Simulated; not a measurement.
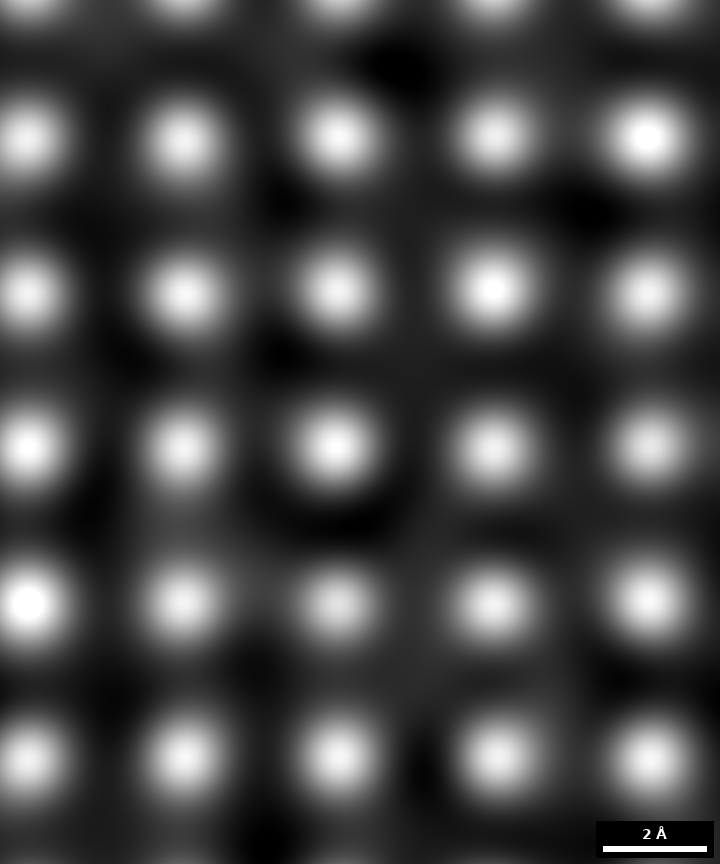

Integrated-DPC-like image of LuSb (Fm-3m, No. 225) along [001]. Simulated as the projected potential of neutral atoms (B = 0.8 Å²) blurred by a 1.14 Å probe, the thin-sample limit of integrated differential phase contrast. The speckle of an amorphous layer was added. Structure: the geometry relaxed (final pressure about 1.8 GPa) with DFT, PAW plane waves, r2scan; the starting structure was generated, so it need not be a known form of this composition.

**Interpret the image.**

The columns repeat on a square net with a repeat of 3.01 Å (plane group p4mm). All columns are alike (Lu + Sb). The shortest distance between visible columns is 3.01 Å in projection. Along the beam the structure repeats every 6.02 Å (by the cell; the image doesn't show it).

Cost: the run behind this (2 atoms in its input) needed 12 s on 2 threads of AMD EPYC 7B13 (Zen 3). The host was shared with other jobs. The program was a development build.
